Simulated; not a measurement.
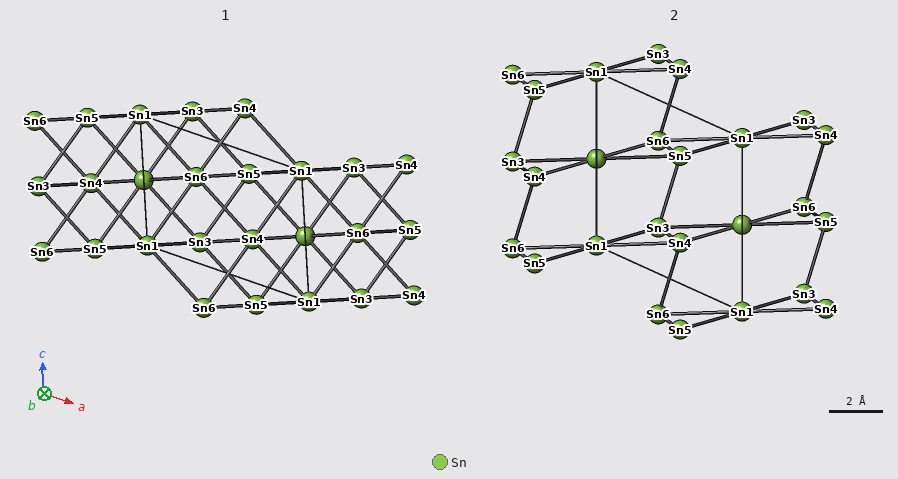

Two geometries of crystalline Sn (built on the Hg_14 type) (coarse preliminary run), drawn at one scale. One is the start of a relaxation, the other its converged end. Style: ball-and-stick. Shown: the cell of the calculation, along the b axis.

Computed with DFT PBE, scalar-relativistic, plane waves, PAW. (plane-wave cutoff 420 eV; k-point mesh 4 × 4 × 4; occupations gaussian; smearing width 0.1 eV; no spin polarisation; cell and atoms relaxed; force threshold 0.04 eV/Å; at most 70 steps)

Question: Which one is relaxed?

Answer: Structure 1 is the relaxed one. Case: Hg type (P2_1/c, No. 14). The energy falls by 2.435 eV per cell of the calculation in 18 accepted moves (25 points after the start). Largest force component: 0.086 eV/Å at the start, 0.0025 eV/Å at the end. Pressure: −5.36 GPa at the start and −0.04 GPa at the end. The line search rejected the trial steps at points 9, 13, 15, 20, 21, 23 of the run, counted from 0. The SCF was repeated once at an unchanged geometry on a basis and grid sized afresh for the cell, which shifted the energy by 3.0 meV per cell of the calculation at most. The largest moves relative to the cell, 0.98 Å, are those of Sn atoms. The volume changes by −32.8 %, with a 6.126 → 6.548 Å (+6.9 %), b 6.659 → 5.463 Å (−18.0 %), c 6.652 → 5.023 Å (−24.5 %), β 114.4° → 112.4°. Among the contacts that change: Sn–Sn 4.754 → 3.224 Å, Sn–Sn 4.408 → 3.220 Å, Sn–Sn 3.342 → 4.035 Å, Sn–Sn 3.668 → 3.217 Å. Bond angles that change, for instance: Sn–Sn–Sn 135.1° → 111.9°. The space group (tolerance 0.01 Å) goes from P2_1/c (No. 14) to Fmmm (No. 69). The run took of the order of 9 core-minutes on a shared host.
